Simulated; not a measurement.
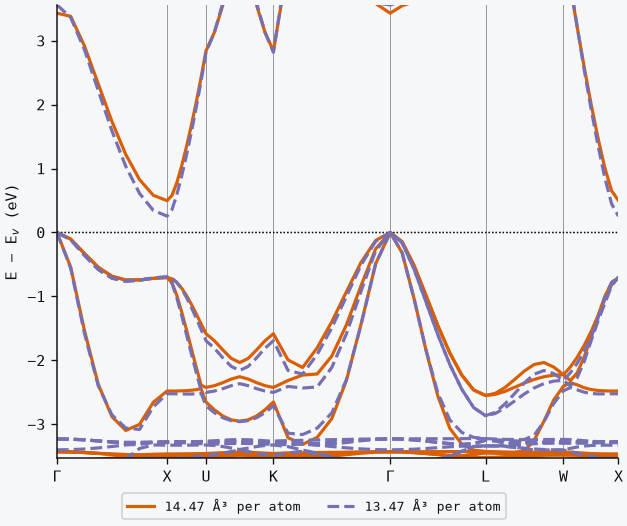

Band structures of LuN, space group Fm-3m (No. 225), 2 atoms in the cell, in two conditions, on a common k axis. Each is counted from its own valence-band top. Level of theory: DFT with r2SCAN, PAW plane waves, no spin polarisation.

What does the change do to the gap?

At 14.47 Å³ per atom the gap along the path is 0.50 eV, indirect; at 13.47 Å³ per atom the gap along the path is 0.26 eV, indirect. The change is −0.24 eV from the first to the second.

The top valence band spans 2.6 eV in the first set and 2.9 eV in the second.

The structure was built from a prototype or by substitution, so it need not be a known phase. Spin-orbit coupling is left out, which matters for Lu.

Of two timed runs behind this (inputs of 2 atoms), the shorter needed 11 s of wall time and the longer 18 s, on one thread (processor not recorded). The program was a development build.
